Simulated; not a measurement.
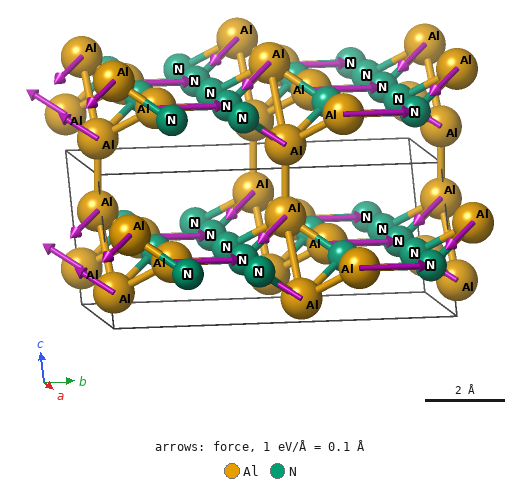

Starting geometry of crystalline AlN (a generated structure, set up in C2) (coarse preliminary run) with the computed forces as purple arrows. A ball-and-stick model of the conventional cell (2 times the calculation's cell), repeated 2 × 1 × 2 with one cell outlined, seen slightly off an axis. Lengths and directions refer to the drawn axes.

These are results of DFT PBE, scalar-relativistic, plane waves, PAW, not measurements. (plane-wave cutoff 420 eV; k-point mesh 6 × 6 × 6; occupations gaussian; smearing width 0.1 eV; no spin polarisation; cell and atoms relaxed; force threshold 0.04 eV/Å; at most 70 steps)

Is this structure relaxed? If not, where do the atoms go?

Answer. It isn't relaxed: the largest force vector, on an Al atom, is 18.52 eV/Å. The final displacements follow the starting forces only in part (cosine between the two patterns 0.64). The largest moves relative to the cell, 1.01 Å, are those of Al atoms. By element the largest moves are Al 1.01 Å, N 0.58 Å. The volume changes by +52.3 %, with a 3.839 → 3.531 Å (−8.0 %), b 8.961 → 10.929 Å (+22.0 %), c 4.139 → 6.451 Å (+55.8 %), β 117.6° → 129.5°. Among the contacts that change: Al–Al 1.866 → 4.023 Å, Al–Al 4.269 → 2.561 Å, N–N 1.866 → 3.227 Å, Al–Al 1.855 → 2.894 Å. Near contacts open: Al–Al (1.85 → 2.89 Å), Al–Al (1.87 → 4.02 Å). Among the angles between lasting bonds that change: N–Al–N 180.0° → 132.5°, Al–N–Al 180.0° → 132.5°, Al–N–Al 90.4° → 135.4°. The space group stays C2 (No. 5). After 24 accepted moves (30 points after the start) the energy has fallen by 2248 meV per atom. Largest force component: 19 eV/Å at the start, 0.0053 eV/Å at the end. Pressure: 77.53 GPa at the start and 0.04 GPa at the end. The line search rejected the trial steps at points 10, 23 of the run, counted from 0. The SCF was repeated 4 times at an unchanged geometry on a basis and grid sized afresh for the cell, which shifted the energy by 102 meV per atom at most.

The PBE cell relaxation behind this (6 atoms in its input) took 5.9 min (wall time) on one thread of Arm Neoverse V1, with a peak memory of 0.43 GiB. Command: `dft run input.yaml --threads 1 --pin off --max-ram 2560MiB --backend cpu --events-out ev --progress --plain --runs-dir out`. The host was shared with other jobs. The program was a development build.
